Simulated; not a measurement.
# ZrO2: single-point calculation

System: ZrO2 (Fm-3m, 3 atoms in the cell).
Method: DFT, PBE, plane waves, PAW.

The structure was built on a prototype by a generator; it need not be a known phase.

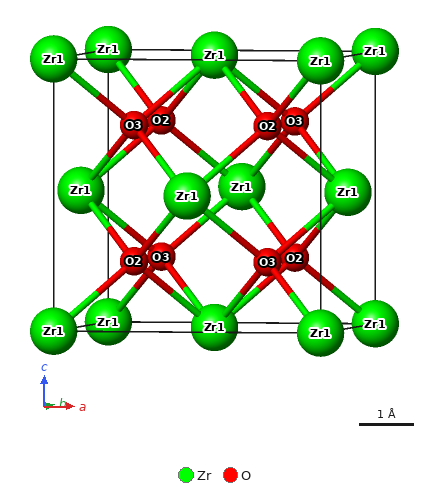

The structure (ball-and-stick view of the cell 4 times as large as that of the calculation, set on its symmetry axes, seen at an oblique angle; atoms are numbered from 1 in the order of the input). An atom can appear more than once, as a periodic image. Near neighbours in the periodic cell (some may lie outside the picture): Zr has 8 O at 2.20 Å; O has 4 Zr at 2.20 Å.

Input file:
```yaml
crystal:
  lattice:
    - [0.0, 2.5349984244, 2.5349984244]
    - [2.5349984244, 0.0, 2.5349984244]
    - [2.5349984244, 2.5349984244, 0.0]
  atoms:
    - { symbol: Zr, position: [0.0, 0.0, 0.0] }
    - { symbol: O, position: [0.25, 0.25, 0.25] }
    - { symbol: O, position: [0.75, 0.75, 0.75] }
basis:
  ecutwfc: 420
  ecutrho_ratio: 4
  ENCUT: 400
kpoints:
  mp_grid: { grid: [8, 8, 8] }
hamiltonian:
  xc: pbe
scf:
  occupations: { method: gaussian, width: 0.05 }
  max_iter: 80
output:
  forces: true
  stress: true
```

Run on 4 threads of Arm Neoverse V2, 24 GiB of memory available, shared host.

Launched with:
```bash
dft run input.yaml --threads 4 --pin off --max-ram 8192MiB --backend cpu --events-out ev --progress --plain --runs-dir out
```

Log:
```
Error: YAML parse error: error: line 13 column 3: unknown field `ENCUT`, expected one of ecutwfc, ecutrho_ratio, smooth_cutoff_half_width, xc_grid, low_memory, fft_grid_basis, precision, gaussian, splines
  --> <input>:13:3
   |
11 |   ecutwfc: 420
12 |   ecutrho_ratio: 4
13 |   ENCUT: 400
   |   ^ unknown field `ENCUT`, expected one of ecutwfc, ecutrho_ratio, smooth_cutoff_half_width, xc_grid, low_memory, fft_grid_basis, precision, gaussian, splines
14 | kpoints:
15 |   mp_grid: { grid: [8, 8, 8] }
   |
```

What the run reported:

```json
{"quantity": "outcome", "value": "refused by the program"}
{"quantity": "space group (tolerance 0.01 Å)", "value": "Fm-3m (225)"}
```

What went wrong:

This input holds a deliberate fault: a keyword of another program (`basis.ENCUT`). The program refused the input: “YAML parse error: error: line 13 column 3: unknown field `ENCUT`, expected one of ecutwfc, ecutrho_ratio, smooth_cutoff_half_width, xc_grid, low_memory, fft_grid_basis, precision, gaussian, splines --> <input>:13:3 | 11 | ecutwfc: 420 12 | ecutrho_ratio: 4 13 | ENCUT: 400 | ^ unknown field `ENCUT`, expected one of …”

The run behind this (3 atoms in its input) lasted 0.02 s of wall time on 4 threads of Arm Neoverse V2. The machine was shared with other jobs. The program was a development build.
